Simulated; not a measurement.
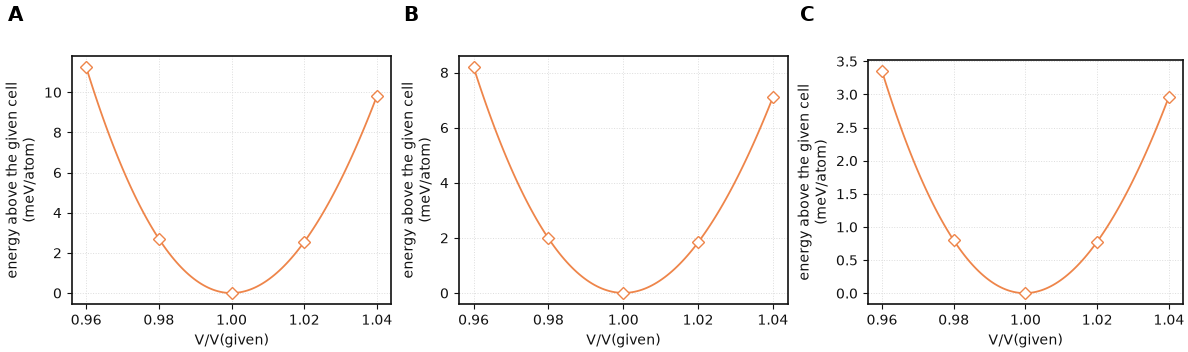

Each panel shows the energy above the given cell against V/V(given) for one of these solids: K₂Te, Fm-3m (No. 225), 44.2 Å³/atom; PbSe, Fm-3m (No. 225), 28.4 Å³/atom; YS, Fm-3m (No. 225), 20.3 Å³/atom.

Computed with an electronic-structure code: plane-wave density functional theory, PAW datasets, Gaussian smearing 0.05 eV: equation of state, the given cell scaled in volume with shape and atoms relaxed at each volume (as far as symmetry leaves them free); third-order Birch-Murnaghan fit. Level: PBEsol, no spin polarisation.

Q: Which panel belongs to which solid?

A: A is YS (energy above the given cell from 0.00 meV/atom to 11.24 meV/atom, V0 20.34 Å³/atom, B0 103 GPa); B is PbSe (energy above the given cell from 0.00 meV/atom to 8.19 meV/atom, V0 28.41 Å³/atom, B0 53.6 GPa); C is K₂Te (energy above the given cell from 0.00 meV/atom to 3.35 meV/atom, V0 44.16 Å³/atom, B0 14.3 GPa).

Cost: 15 of the runs behind this (PBEsol single point; inputs of 2 to 3 atoms) took 1 to 11 s of wall time each (median 1.7 s), on 4 threads (processor not recorded). The program was a development build.
